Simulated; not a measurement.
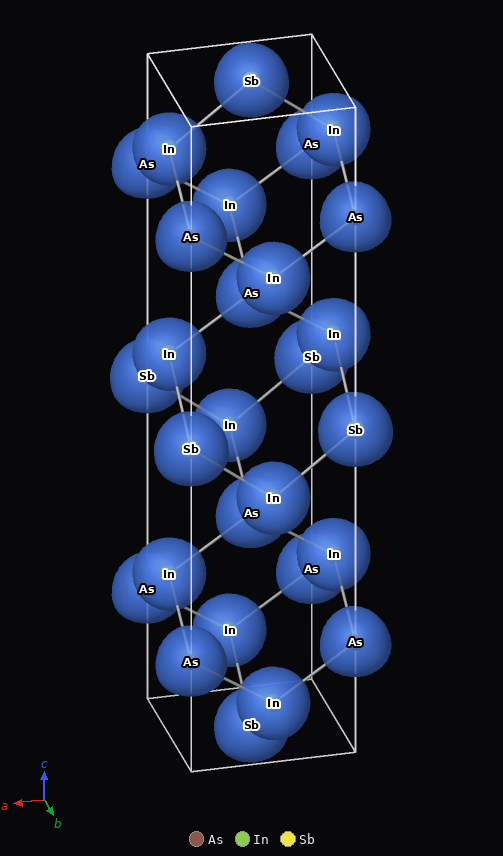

The picture shows: In₃SbAs₂. Isosurface of the valence electron density at 0.6 e/Å³ (blue), seen at an oblique angle. Sticks mark near contacts.

Space group I-4m2; started from the ordered alloy on zincblende lattice prototype, which need not be the ambient phase.

The calculation used an electronic-structure code, DFT, PBE, plane waves, PAW.

In a PAW calculation such maps are meaningful between the atoms, not at the nuclei.

### How is the density connected at this value?

At this value the density breaks into separate islands; it holds about 75 % of the electrons treated as valence (semicore included). It bridges none of the near contacts. It is pinched off along the sampled In–As (2.67 Å) and In–Sb (2.80 Å) contacts. On the grid the lowest density along these lines, outside the cores, is 0.38 e/Å³ (In–As, 2.67 Å) and 0.36 e/Å³ (In–Sb, 2.80 Å).

Timing: the PBE band structure behind this (6 atoms in its input) needed 14 s on 4 threads of Intel Xeon 6975P-C (Granite Rapids), with a peak memory of 1 GiB. The host was shared, so the time is rough. The program was a development build.
